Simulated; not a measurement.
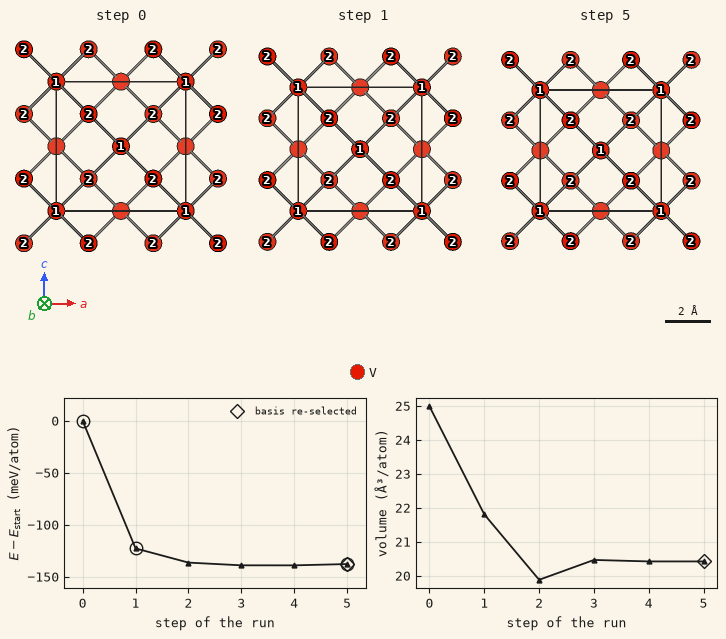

Frames of a relaxation of crystalline V (a generated structure, set up in Fd-3m), marked on the history of the run. A ball-and-stick model of the conventional cell (4 times the calculation's cell), seen along the b axis. Lengths and directions refer to the drawn axes.

Case: cell and atoms relaxed from a first guess.

All numbers below come from DFT, PBE, PAW with the program's default frozen-core files, scalar-relativistic. Settings: plane-wave cutoff 420 eV; k-point mesh 10 × 10 × 10; occupations fermi dirac; smearing width 0.08 eV; collinear spin; cell and atoms relaxed; force threshold 0.005 eV/Å; at most 80 steps.

**Describe the path.**

The energy falls by 138 meV per atom in 4 accepted moves (5 points after the start). All forces vanish by symmetry, so only the cell relaxes. Pressure: −8.11 GPa at the start and 0.01 GPa at the end. The SCF was repeated once at an unchanged geometry on a basis and grid sized afresh for the cell, which shifted the energy by 1.3 meV per atom at most. No atom moves by more than 0.005 Å relative to the cell. The volume changes by −18.3 %, with a = b = c 5.847 → 5.467 Å (−6.5 %). Near-neighbour distances that change, for instance: V1–V2 2.532 → 2.367 Å. The space group stays Fd-3m (No. 227). Energy changes below include the shifts from bases selected anew. From step 0 to 1: volume −12.7 %, energy −123 meV per atom. From step 1 to 5: volume −6.3 %, energy −15.0 meV per atom.

```tsv
step	E − E(0), meV/atom	pressure, GPa	volume, Å³/atom	note
0	0.00	-8.11	24.988	
1	-122.66	-3.51	21.808	
2	-136.32	1.68	19.883	
3	-138.94	-0.13	20.468	
4	-138.97	0.00	20.424	
5	-137.71	0.01	20.424	same geometry, new basis
```

The run behind this (2 atoms in its input) needed 24 s of wall time on one thread (processor not recorded). Launch command: `dft run input.yaml --threads 1 --pin off --max-ram 3072MiB --backend cpu --events-out ev --progress --plain --runs-dir out`. The program was a development build.
